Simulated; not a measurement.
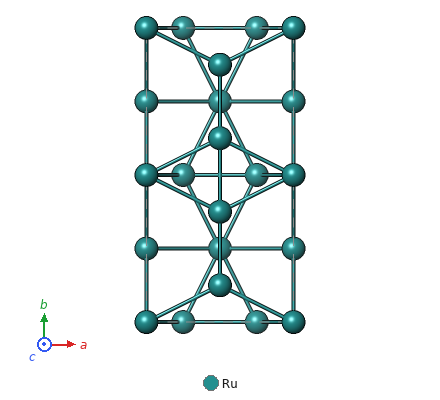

Ru (Pm-3n, No. 223): the end point of a relaxation with the program, DFT, PBE, plane waves (420 eV) with PAW, scalar-relativistic; the starting structure was generated, so it need not be a known form of this composition.

```yaml
crystal:
  lattice:
    - [4.84622, 0.00000, 0.00000]
    - [0.00000, 4.84622, 0.00000]
    - [0.00000, 0.00000, 4.84622]
  atoms:
    - { symbol: Ru, position: [0.00000, 0.00000, 0.00000] }
    - { symbol: Ru, position: [0.50000, 0.50000, 0.50000] }
    - { symbol: Ru, position: [0.25000, 0.00000, 0.50000] }
    - { symbol: Ru, position: [0.75000, 0.00000, 0.50000] }
    - { symbol: Ru, position: [0.50000, 0.25000, 0.00000] }
    - { symbol: Ru, position: [0.50000, 0.75000, 0.00000] }
    - { symbol: Ru, position: [0.00000, 0.50000, 0.25000] }
    - { symbol: Ru, position: [0.00000, 0.50000, 0.75000] }
```

Q: What will a HAADF-like image along [001] show? Simulation: incoherent imaging, intensity Z^1.7 per atom, probe width 0.79 Å, thin sample. The display is stretched by a gamma of 0.65; percentages refer to the linear signal. Shot noise and a slight drift were added.

A: The columns repeat on a square net with a repeat of 4.85 Å (plane group p4mm). The brightest columns hold 2 Ru per repeat; in falling brightness follow 1 Ru (about 50 %). Brightness is counted from the darkest point of the image. The shortest distance between visible columns is 1.21 Å in projection (between Ru columns). Along the beam the structure repeats every 4.85 Å (by the cell; the image doesn't show it).

```tsv
column	atoms along the beam per repeat	peak brightness
Ru	2 Ru	100 %
Ru	1 Ru	50 %
```

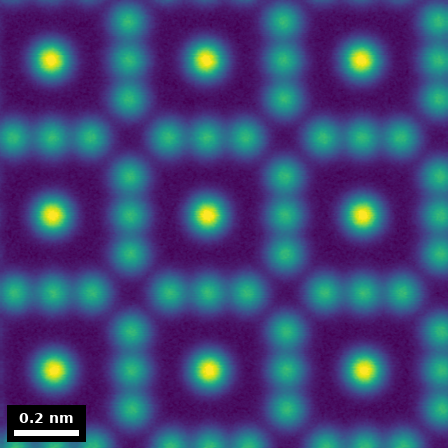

The simulated image.

Run time: the PBE relaxation behind this (8 atoms in its input) took 36 s of wall time on 2 threads (processor not recorded). The program was a development build.
